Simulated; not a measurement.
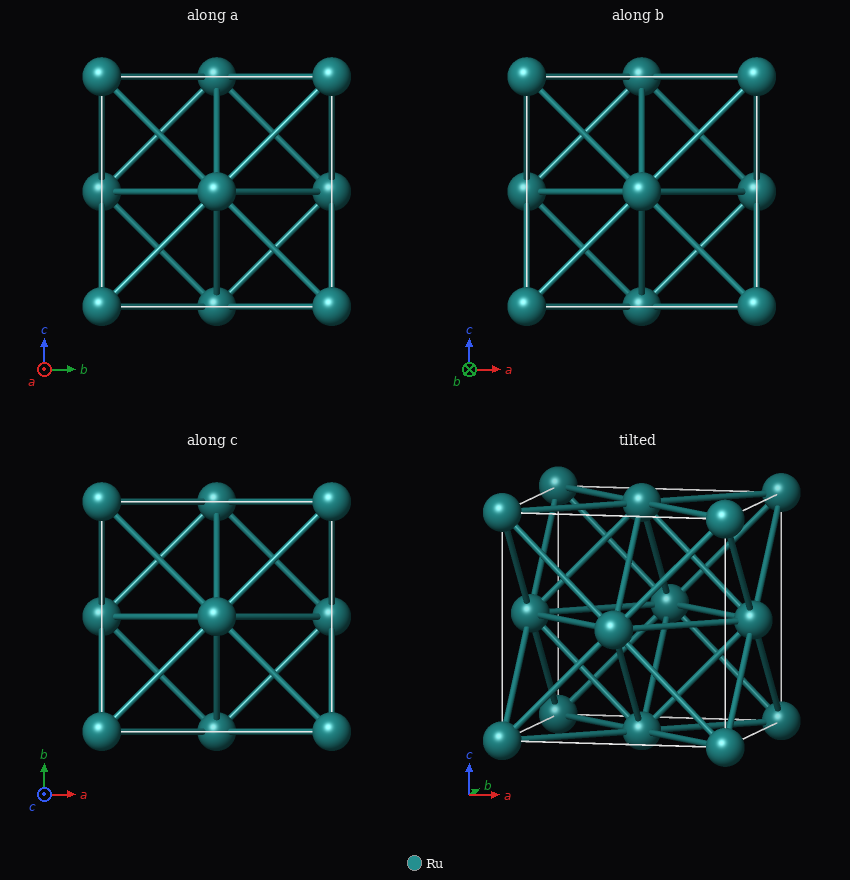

Drawn in the ball-and-stick manner and seen along the a axis, along the b axis, along the c axis and slightly off an axis. Thin lines show the conventional unit cell, with boundary atoms drawn in all their periodic places.

Lattice parameters: a = 3.959 Å, b = 3.959 Å, c = 3.959 Å, α = 90.00°, β = 90.00°, γ = 90.00°. Put a along x and b in the xy plane.

Q: Transcribe the picture into a POSCAR file.

A:
```
Ru
1.0
     3.959    0.000    0.000
     0.000    3.959    0.000
     0.000    0.000    3.959
Ru
4
Direct
  0.0000 0.0000 0.0000
  0.0000 0.5000 0.5000
  0.5000 0.0000 0.5000
  0.5000 0.5000 0.0000
```

The model was built from a structure type filled with this element by a generator (whether the element takes this form wasn't checked). Earlier steps of the study may have refined or changed the cell and positions. It was the input of a calculation with the program.

At this level of theory the cell isn't at rest (stretched, at -26 GPa), so its distances can differ from those at equilibrium, the more so the softer the solid.

Cost: the PBE equation of state behind this needed 4.9 s of wall time on one thread (processor not recorded). The program was a development build.
